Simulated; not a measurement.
**SiO₂: band-structure calculation (part 2 of 2)**

Continued. System: SiO₂ (P4₂/mcm, 24 atoms in the cell). Method: DFT PBE, scalar-relativistic, plane waves, PAW, no spin polarisation; cutoff 420 eV, 4×4×4 k-mesh, Gaussian smearing of 0.02 eV. The structure was made by a generator, so it may or may not be a known phase.

Geometry of the input (Å; fractional positions):
```
8.2390  0.0000  0.0000
0.0000  8.2390  0.0000
0.0000  0.0000  5.5590
Si 0.3138  0.9313  0.5000
Si 0.6862  0.9313  0.0000
Si 0.6862  0.0687  0.5000
Si 0.9313  0.6862  0.0000
Si 0.9313  0.3138  0.5000
Si 0.3138  0.0687  0.0000
Si 0.0687  0.3138  0.0000
Si 0.0687  0.6862  0.5000
O  0.5000  0.0000  0.5000
O  0.2365  0.0000  0.2500
O  0.2365  0.0000  0.7500
O  0.2658  0.7342  0.5000
O  0.7635  0.0000  0.7500
O  0.7635  0.0000  0.2500
O  0.7342  0.7342  0.0000
O  0.5000  0.0000  0.0000
O  0.7342  0.2658  0.5000
O  0.0000  0.5000  0.0000
O  0.0000  0.7635  0.7500
O  0.0000  0.7635  0.2500
O  0.0000  0.2365  0.2500
O  0.0000  0.2365  0.7500
O  0.0000  0.5000  0.5000
O  0.2658  0.2658  0.0000
```

The program's output, continued:
```
  k-point 0: bands = ["-18.7641", "-18.2949", "-17.9619", "-17.9619", "-17.3915", "-17.0477", "-16.9086", "-16.8363", "-16.6777", "-16.6584", "-16.6584", "-16.5803", "-16.5803", "-16.5280", "-16.4162", "-16.2495", "-8.1068", "-8.1068", "-7.0080", "-6.8616", "-6.5489", "-6.5489", "-4.7615", "-4.7615", "-4.6954", "-4.4807", "-4.2710", "-4.2710", "-4.0444", "-4.0444", "-4.0213", "-3.6832", "-3.5404", "-3.1936", "-2.6472", "-2.5574", "-2.3706", "-2.3706", "-1.4669", "-1.4470", "-1.4432", "-1.4432", "-1.3161", "-1.3161", "-1.2171", "-1.2171", "-1.0845", "-1.0845", "-0.7484", "-0.7354", "-0.4328", "-0.3900", "-0.1907", "-0.1907", "-0.1291", "-0.0021", "-0.0021", "0.0113", "0.1853", "0.3992", "0.6849", "0.6849", "0.8101", "0.8714", "5.6806", "7.3654", "8.0557", "8.3355", "8.3355", "8.5048", "9.0296", "9.0985", "9.3322", "9.3322", "9.7815", "9.7815", "9.8158", "10.0214", "10.0611", "10.4223", "10.7368", "10.7368", "11.0401", "11.4009", "11.4492", "11.4492", "11.4772", "11.4772", "11.8322", "11.8634", "12.0981", "12.0981", "12.7540", "12.9633", "13.3441", "13.4468", "13.5180", "13.8956", "14.3321", "14.3321", "14.3878", "14.5906", "14.5906", "14.6833", "14.8157", "15.1668", "15.1668", "15.3066", "15.6307", "15.6307", "15.9665", "16.0416", "16.3102", "16.3210", "16.3210", "16.5240", "16.5240", "16.6224", "16.7618", "17.5196", "17.9137", "18.0851", "18.4629", "18.5147"]
  k-point 1: bands = ["-18.6284", "-18.1647", "-17.8696", "-17.8696", "-17.7420", "-17.3409", "-16.9330", "-16.9330", "-16.8717", "-16.7081", "-16.6128", "-16.4292", "-16.4292", "-16.4127", "-16.3911", "-16.2815", "-7.8377", "-7.8377", "-6.6907", "-6.5912", "-6.5912", "-6.5504", "-5.0597", "-4.8851", "-4.8428", "-4.8428", "-4.4287", "-4.4287", "-4.0784", "-4.0784", "-3.9947", "-3.7337", "-3.2700", "-2.8279", "-2.5440", "-2.4680", "-2.2817", "-2.2817", "-1.7161", "-1.6814", "-1.6814", "-1.4671", "-1.4515", "-1.4515", "-1.2530", "-1.2530", "-1.1022", "-1.0129", "-0.8031", "-0.8031", "-0.3787", "-0.2119", "-0.1686", "-0.1686", "-0.1363", "-0.0707", "-0.0526", "-0.0526", "-0.0433", "0.3444", "0.6750", "0.6881", "0.6881", "0.7175", "6.1289", "7.4067", "8.5358", "8.6979", "8.6979", "8.7713", "9.1709", "9.2726", "9.2726", "9.4823", "9.8268", "9.8436", "9.9486", "10.0583", "10.0583", "10.2419", "10.5547", "10.5547", "11.0060", "11.5714", "11.5714", "11.7589", "11.8896", "11.9448", "11.9448", "11.9458", "12.3346", "12.3346", "12.5255", "12.7026", "12.7459", "13.6415", "13.8109", "14.0157", "14.0157", "14.0789", "14.2009", "14.2624", "14.2624", "14.7432", "14.7867", "14.7867", "15.0420", "15.4556", "15.4556", "15.5213", "15.7817", "16.2090", "16.3176", "16.4523", "16.4751", "16.4751", "16.6277", "16.6277", "16.7444", "17.4203", "17.4203", "17.5390", "17.5539", "18.0574"]
  k-point 2: bands = ["-18.2528", "-18.2528", "-17.8085", "-17.8085", "-17.7371", "-17.7371", "-17.1514", "-17.1514", "-16.7864", "-16.7864", "-16.3914", "-16.3914", "-16.3738", "-16.3738", "-16.3575", "-16.3575", "-7.4693", "-7.4693", "-6.7192", "-6.7192", "-5.8973", "-5.8973", "-5.7567", "-5.7567", "-4.9508", "-4.9508", "-4.6022", "-4.6022", "-4.0713", "-4.0713", "-3.8731", "-3.8731", "-2.7146", "-2.7146", "-2.1925", "-2.1925", "-2.1785", "-2.1785", "-1.9708", "-1.9708", "-1.9212", "-1.9212", "-1.4480", "-1.4480", "-1.3537", "-1.3537", "-1.3421", "-1.3421", "-0.5061", "-0.5061", "-0.3326", "-0.3326", "-0.2903", "-0.2903", "-0.2656", "-0.2656", "-0.0116", "-0.0116", "0.2751", "0.2751", "0.5038", "0.5038", "0.6820", "0.6820", "6.9948", "6.9948", "8.9365", "8.9365", "9.1659", "9.1659", "9.3181", "9.3181", "9.3737", "9.3737", "9.5576", "9.5576", "9.8228", "9.8228", "10.7280", "10.7280", "11.0704", "11.0704", "11.3476", "11.3476", "11.5255", "11.5255", "11.7412", "11.7412", "12.4213", "12.4213", "12.8300", "12.8300", "12.8448", "12.8448", "12.9560", "12.9560", "13.0778", "13.0778", "13.8770", "13.8770", "14.0929", "14.0929", "14.2826", "14.2826", "14.5905", "14.5905", "15.0355", "15.0355", "15.5120", "15.5120", "15.8384", "15.8384", "16.1877", "16.1877", "16.5090", "16.5090", "16.6030", "16.6030", "16.6951", "16.6951", "17.7499", "17.7499", "17.8147", "17.8147"]
  k-point 17: bands = ["-18.1968", "-18.1968", "-17.8639", "-17.8639", "-17.8200", "-17.8200", "-16.9974", "-16.9974", "-16.7813", "-16.7813", "-16.4624", "-16.4624", "-16.4582", "-16.4582", "-16.2804", "-16.2804", "-7.3723", "-7.3723", "-6.8261", "-6.8261", "-6.0687", "-6.0687", "-5.5064", "-5.5064", "-5.1468", "-5.1468", "-4.4637", "-4.4637", "-3.9975", "-3.9975", "-3.9855", "-3.9855", "-2.5130", "-2.5130", "-2.3204", "-2.3204", "-2.2549", "-2.2549", "-1.7904", "-1.7904", "-1.7584", "-1.7584", "-1.6920", "-1.6920", "-1.4493", "-1.4493", "-1.3941", "-1.3941", "-0.6776", "-0.6776", "-0.4730", "-0.4730", "-0.2291", "-0.2291", "0.1081", "0.1081", "0.1593", "0.1593", "0.3005", "0.3005", "0.4546", "0.4546", "0.4975", "0.4975", "7.2390", "7.2390", "8.4549", "8.4549", "8.7738", "8.7738", "9.0371", "9.0371", "9.7153", "9.7153", "9.8830", "9.8830", "10.2030", "10.2030", "10.2704", "10.2704", "11.1846", "11.1846", "11.3433", "11.3433", "11.6106", "11.6106", "12.0391", "12.0391", "12.0491", "12.0491", "12.3042", "12.3042", "12.7349", "12.7349", "13.2712", "13.2712", "13.8236", "13.8236", "13.8759", "13.8759", "14.3009", "14.3009", "14.4386", "14.4386", "14.5968", "14.5968", "15.3467", "15.3467", "15.5199", "15.5199", "15.5780", "15.5780", "16.1181", "16.1181", "16.2648", "16.2648", "17.3186", "17.3186", "17.3296", "17.3296", "17.4480", "17.4480", "17.5332", "17.5332"]
--- Löwdin populations: 24 sites ---
  site symbol       q [e]
     0     Si      2.2202
     1     Si      2.2202
     2     Si      2.2202
     3     Si      2.2202
     4     Si      2.2202
     5     Si      2.2202
     6     Si      2.2202
     7     Si      2.2202
     8      O      6.7874
     9      O      6.7736
    10      O      6.7736
    11      O      6.7792
    12      O      6.7736
    13      O      6.7736
    14      O      6.7792
    15      O      6.7874
    16      O      6.7792
    17      O      6.7874
    18      O      6.7736
    19      O      6.7736
    20      O      6.7736
    21      O      6.7736
    22      O      6.7874
    23      O      6.7792
  spilling = 0.013936 (of n_electrons = 128.000000)
```

File populations.tsv:
```
# site	symbol	l	j	q
# orbitals = lowdin
# n_electrons = 128.000000
# spilling = 0.013936
0	Si	0_3S	-	0.705957
0	Si	1_3P	-	1.514198
1	Si	0_3S	-	0.705957
1	Si	1_3P	-	1.514198
2	Si	0_3S	-	0.705957
2	Si	1_3P	-	1.514198
3	Si	0_3S	-	0.705957
3	Si	1_3P	-	1.514198
4	Si	0_3S	-	0.705957
4	Si	1_3P	-	1.514198
5	Si	0_3S	-	0.705957
5	Si	1_3P	-	1.514198
6	Si	0_3S	-	0.705957
6	Si	1_3P	-	1.514198
7	Si	0_3S	-	0.705957
7	Si	1_3P	-	1.514198
8	O	0_2S	-	1.586728
8	O	1_2P	-	5.200704
9	O	0_2S	-	1.616375
9	O	1_2P	-	5.157200
10	O	0_2S	-	1.616375
10	O	1_2P	-	5.157200
11	O	0_2S	-	1.646135
11	O	1_2P	-	5.133028
12	O	0_2S	-	1.616375
12	O	1_2P	-	5.157200
13	O	0_2S	-	1.616375
13	O	1_2P	-	5.157200
14	O	0_2S	-	1.646135
14	O	1_2P	-	5.133028
15	O	0_2S	-	1.586728
15	O	1_2P	-	5.200704
16	O	0_2S	-	1.646135
16	O	1_2P	-	5.133028
17	O	0_2S	-	1.586728
17	O	1_2P	-	5.200704
18	O	0_2S	-	1.616375
18	O	1_2P	-	5.157200
19	O	0_2S	-	1.616375
19	O	1_2P	-	5.157200
20	O	0_2S	-	1.616375
20	O	1_2P	-	5.157200
21	O	0_2S	-	1.616375
21	O	1_2P	-	5.157200
22	O	0_2S	-	1.586728
22	O	1_2P	-	5.200704
23	O	0_2S	-	1.646135
23	O	1_2P	-	5.133028
```

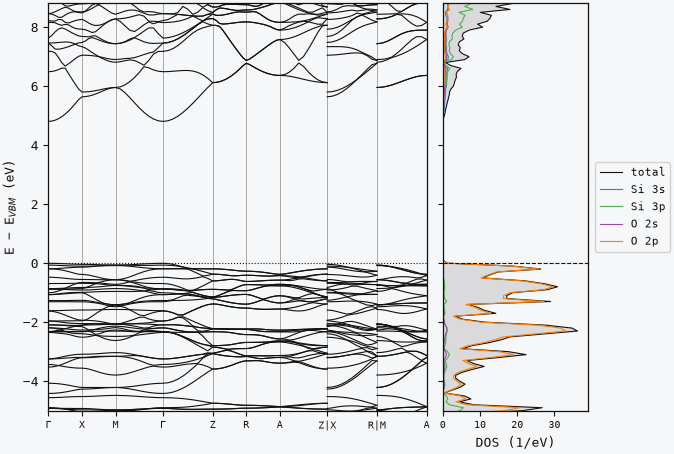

Figure 1. Band structure along Γ–X–M–Γ–Z–R–A–Z|X–R|M–A and density of states (projected on Löwdin-orthogonalised atomic shells), with energies from the valence-band top. There is a gap of 4.81 eV on this path, direct, at Γ.

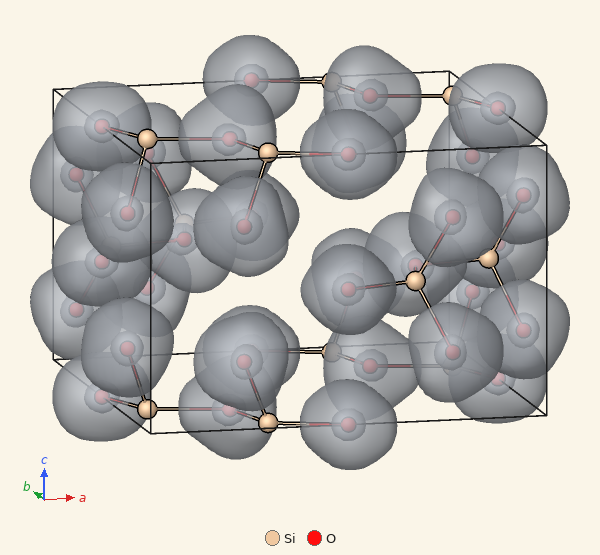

Figure 2. Isosurface of the ELF at 0.65 (grey), seen slightly off an axis. Core shells and regions of very low density are left out. Sticks mark near contacts. The outline is the cell set on symmetry axes. Values along the shortest contacts: In a PAW calculation such maps are meaningful between the atoms, not at the nuclei.

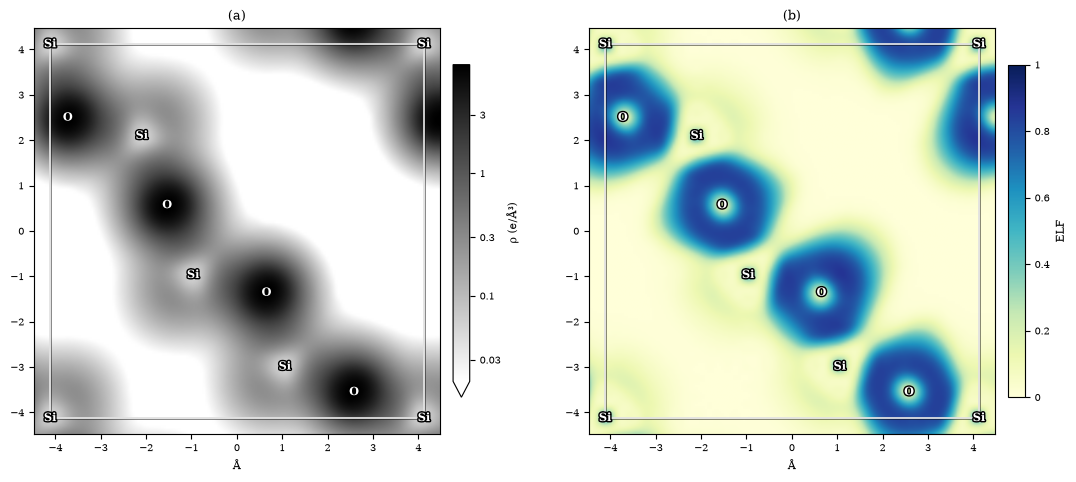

Figure 3. (a) valence electron density; (b) electron localisation function on the (001) plane of the conventional cell. The section cuts through Si and O sites. Si–O (1.63 Å): ρ is about 1.2 e/Å³ halfway; the ELF peaks at about 0.85 between the atoms (a polar covalent bond). The density dies away to nearly zero in the voids.

Key numbers:

- outcome: converged
- space group (tolerance 0.01 Å): P4₂/mcm (132)
- electrons treated: 128
- free energy: −14188.1211 eV
- Fermi energy: 3.276 eV
- gap on the k-point mesh: 4.81 eV
- gap on the band path: 4.81 eV
- pressure: 0.04 GPa
- largest force (length of the vector): 0.010 eV/Å
- hardware: 1 thread of Intel Xeon (Sapphire Rapids), 128 GiB of memory available, shared host
- wall time: 4.1 min
- peak memory: 2.2 GiB

Notes:

Warnings of the run: the exchange-correlation potential is rough where the density is thin.
